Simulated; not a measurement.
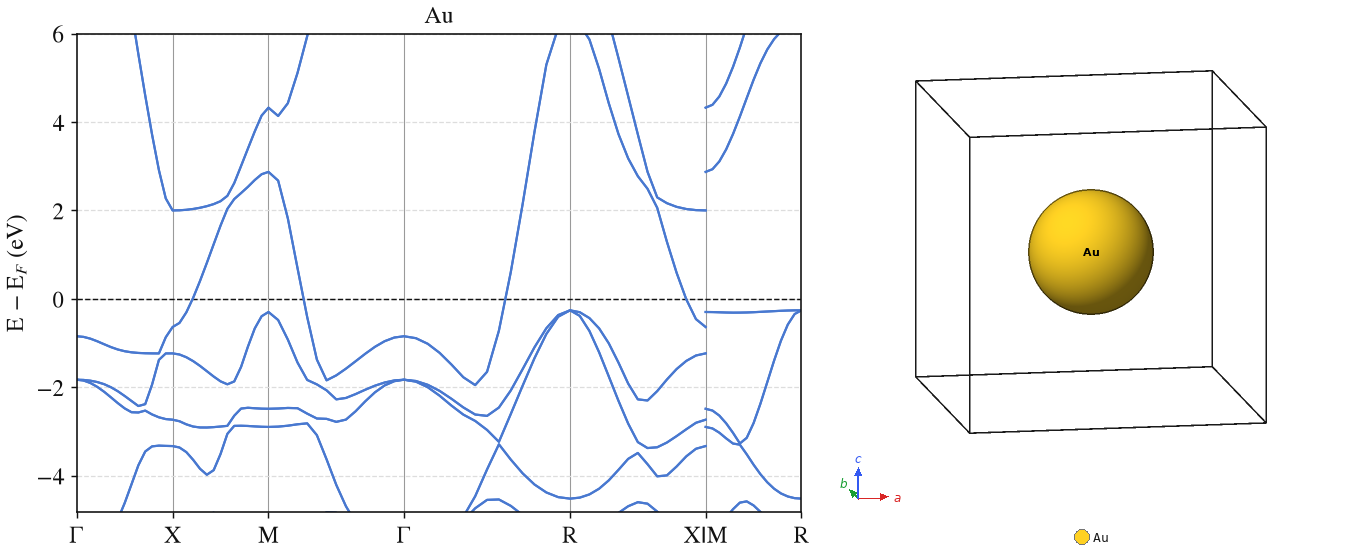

Band structure, beside the structure. Energies are counted from the Fermi level.

Calculation on simple cubic Au, space group Pm-3m (No. 221), 1 atom in the cell; cubic a = 2.748 Å.

Computed with an electronic-structure code: PBE, built-in PAW, spin-orbit coupling, no magnetisation, 7×7×7 k mesh, 420 eV cutoff, Fermi-Dirac smearing of 0.05 eV.

Is there a gap at the Fermi level?

Answer. A metal: 2 spinor bands cross the Fermi level along this path (the two partners of a degenerate pair count as two).

On which lines of the path do bands cross the Fermi level?

Answer. Bands cross the Fermi level on X–M, M–Γ, Γ–R and R–X, and not on Γ–X and M–R.

The k mesh is thin for a metal, so its Fermi level is uncertain. The cell was built by a generator and needn't be a form met in nature.

Run time: the PBE band structure with spin-orbit coupling behind this took 2.9 s (wall time) on 2 threads of Arm Neoverse V2, with a peak memory of 0.3 GiB. The host was shared with other jobs. The program was a development build.
